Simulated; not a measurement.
## Electronic structure of FeSi₁₆ (cell with a defect) in real space

Input file:

```
crystal:
  lattice:
    - [0.0, 5.43, 5.43]
    - [5.43, 0.0, 5.43]
    - [5.43, 5.43, 0.0]
  atoms:
    - { symbol: Si, position: [0.0, 0.0, 0.0] }
    - { symbol: Si, position: [0.125, 0.125, 0.125] }
    - { symbol: Si, position: [0.0, 0.0, 0.5] }
    - { symbol: Si, position: [0.125, 0.125, 0.625] }
    - { symbol: Si, position: [0.0, 0.5, 0.0] }
    - { symbol: Si, position: [0.125, 0.625, 0.125] }
    - { symbol: Si, position: [0.0, 0.5, 0.5] }
    - { symbol: Si, position: [0.125, 0.625, 0.625] }
    - { symbol: Si, position: [0.5, 0.0, 0.0] }
    - { symbol: Si, position: [0.625, 0.125, 0.125] }
    - { symbol: Si, position: [0.5, 0.0, 0.5] }
    - { symbol: Si, position: [0.625, 0.125, 0.625] }
    - { symbol: Si, position: [0.5, 0.5, 0.0] }
    - { symbol: Si, position: [0.625, 0.625, 0.125] }
    - { symbol: Si, position: [0.5, 0.5, 0.5] }
    - { symbol: Si, position: [0.625, 0.625, 0.625] }
    - { symbol: Fe, position: [0.25672853, 0.25194603, 0.25524903], spin: 2.5 }
magnetization:
  spin_polarized: true
basis:
  ecutwfc: 500.0
kpoints:
  mp_grid: { grid: [2, 2, 2] }
hamiltonian:
  xc: r2scan
  dispersion: d3bj
  pseudopotentials: { kind: paw, paw: { folder: soft_1 } }
scf:
  occupations: { method: gaussian, width: 0.05 }
  lower_state_search: "off"
relax:
  f_tol: 0.03
  max_steps: 60
  adjacent_minimum: "off"
output:
  write_density: true
  write_potential: true
  elf: true
  volumetric_format: npy
```

Launched as:

```sh
dft run input.yaml --threads 4 --pin off --max-ram 10240MiB --backend cpu --events-out ev --progress --plain --runs-dir out
```

The fields are those of the run's last geometry, not of the input's.

The SCF solution may not be the lowest one; PAW files of the earlier set (soft_1); spin-polarised.

Theory: DFT r2SCAN-D3(BJ), scalar-relativistic, plane waves, PAW.

Core electrons are frozen (PAW), and the valence fields are smoothed inside the atomic spheres.

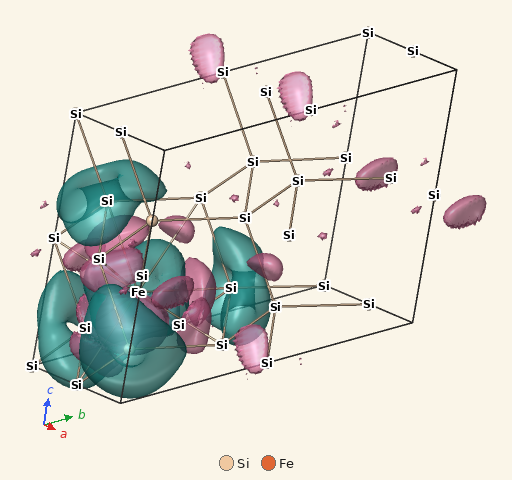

Figure 1. Isosurfaces of the spin density (up minus down) at +0.008 (teal) and −0.008 e/Å³ (pink), seen slightly off an axis. Sticks mark near contacts.

Question: Which atoms carry the moments, and with what signs?

Answer: The largest spin moments sit on Fe: +2.0 μB in one cell of 17 atoms: a single local moment. The cell of the calculation (17 atoms) carries 2.2 μB of net spin moment.

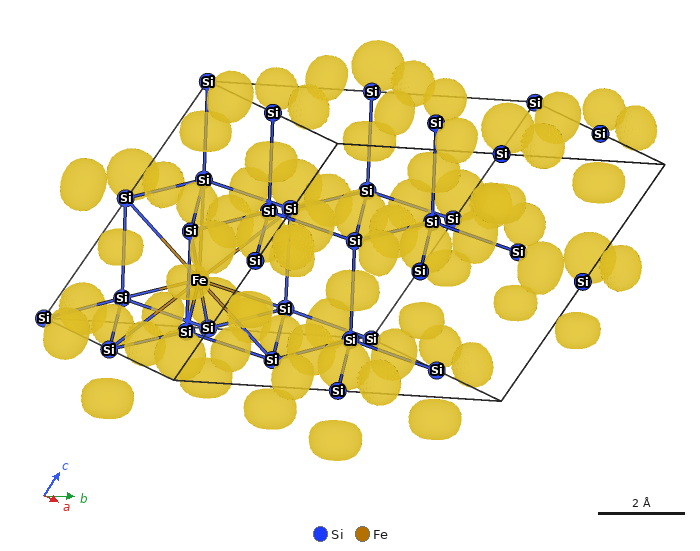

Figure 2. Isosurface of the electron localisation function at 0.85 (yellow), seen at an oblique angle. Core shells and regions of very low density are left out. Sticks mark near contacts.

Question: Where are the electrons localised?

Answer: The surface consists of 32 regions between bonded Si–Si atoms (shared pairs), counted in one cell of 17 atoms. Regions shared between cells count once. Profiles from the grid: Si–Si (2.33 Å): the ELF peaks at about 0.95 between the atoms. Fe–Si (2.36 Å): the ELF peaks at about 0.60 in the valence shell of Si, 0.9 Å from its nucleus, and is about 0.45 at the midpoint.

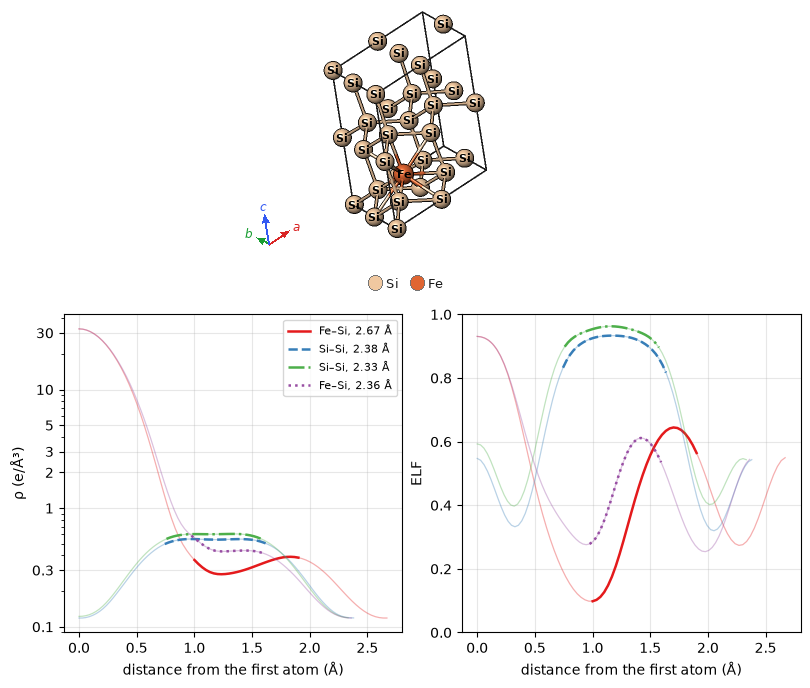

Figure 3. Valence electron density and electron localisation function along straight lines between neighbouring atoms. Thin, pale parts lie inside the atomic spheres. The structure is drawn too.

Question: What can be read from the curves?

Answer: Fe–Si (2.67 Å): the density is about 0.28 e/Å³ at the midpoint; the ELF peaks at about 0.65 in the valence shell of Si, 1.0 Å from its nucleus, and is about 0.40 at the midpoint.
Si–Si (2.38 Å): the density is about 0.54 e/Å³ at the midpoint; the ELF peaks at about 0.95 between the atoms.
Si–Si (2.33 Å): ρ is about 0.6 e/Å³ halfway; the ELF peaks at about 0.95 between the atoms.
Fe–Si (2.36 Å): ρ at the midpoint is about 0.44 e/Å³; the ELF peaks at about 0.60 in the valence shell of Si, 0.9 Å from its nucleus, and is about 0.45 at the midpoint.

Time and hardware: the r2SCAN-D3(BJ) relaxation behind this (17 atoms in its input) took 4.1 min on 4 threads of Intel Xeon 6975P-C (Granite Rapids), with a peak memory of 2.1 GiB. The host was shared with other jobs. The program was a development build.
